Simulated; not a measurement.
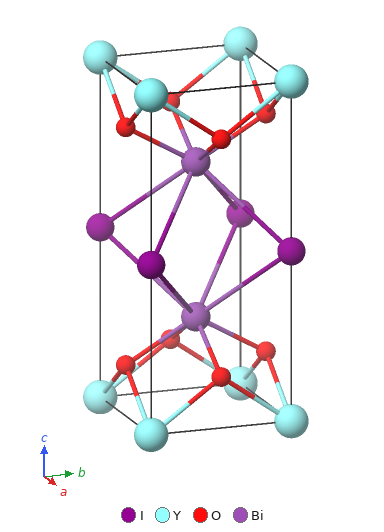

The crystal in a ball-and-stick representation, seen slightly off an axis. The lines enclose the conventional unit cell; boundary atoms appear with their images. Cell: a = 4.03 Å, b = 4.03 Å, c = 9.53 Å, α = 90.00°, β = 90.00°, γ = 90.00°.

Note that this is a generated cell, made by putting these elements into a known structure type (the compound may or may not exist in this form), and that it hasn't been relaxed. It went into a calculation with the program.

Question: State composition, symmetry and coordination.

Answer: The structure is one of YBi2IO4. It is primitive tetragonal, space group P4/mmm (No. 123). Counting shared atoms by their share gives 1 Y, 2 Bi, 1 I, 4 O, or 8 atoms. Each I atom has eight Bi in a cubic arrangement at about 3.6 Å around it. Each Y atom is coordinated by eight O in a cubic arrangement at about 2.5 Å. Each O atom is coordinated by two Y and two Bi in a distorted tetrahedral arrangement (about 2.5 Å to Y, 2.3 Å to Bi). The neighbours of Bi are four I and four O (about 3.6 Å to I, 2.3 Å to O). The bonds build a three-dimensional framework.

Electronic-structure method: unnamed code, DFT, PAW plane waves, PBE. Parameters: plane waves to 420 eV, 6×6×3 k-mesh, Fermi-Dirac smearing of 0.017 eV, no spin polarisation.

Question: Is the electronic structure metallic or gapped?

Answer: A semiconductor at this level, with a gap of 1.25 eV on the k-mesh.

Question: How are the electrons shared out in a Bader analysis?

Answer: Y +2.25 e; Bi +1.67 e; I -0.59 e; O -1.25 e.

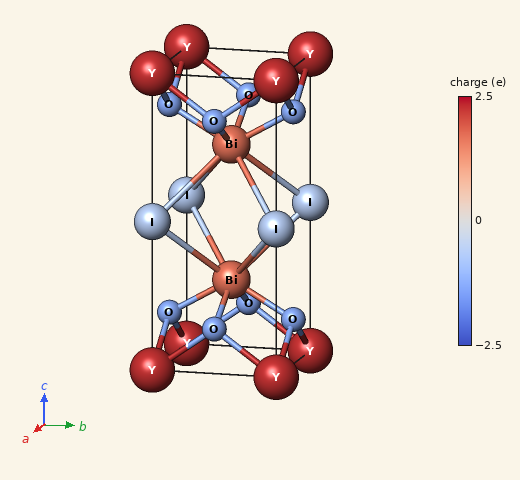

The atoms coloured by those charges. The run's cell of 8 atoms is drawn.

Question: Is the structure relaxed at this level of theory?

Answer: No. The largest force is 1.64 eV/Å, on Bi. The pressure is -5.9 GPa, so the cell would contract.

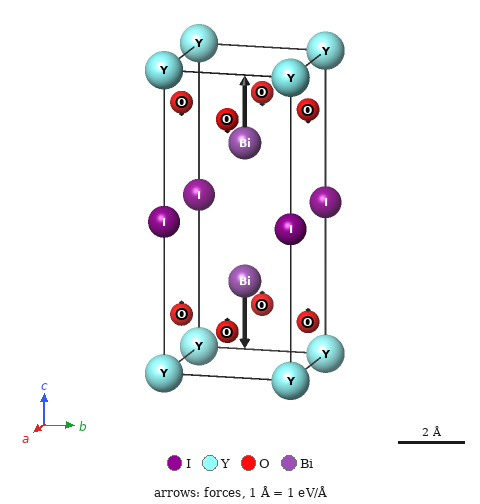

The forces as arrows. The run's cell of 8 atoms is drawn.

Cost: the run behind this (8 atoms in its input) took 55 s (wall time) on one thread (processor not recorded). The program was a development build.
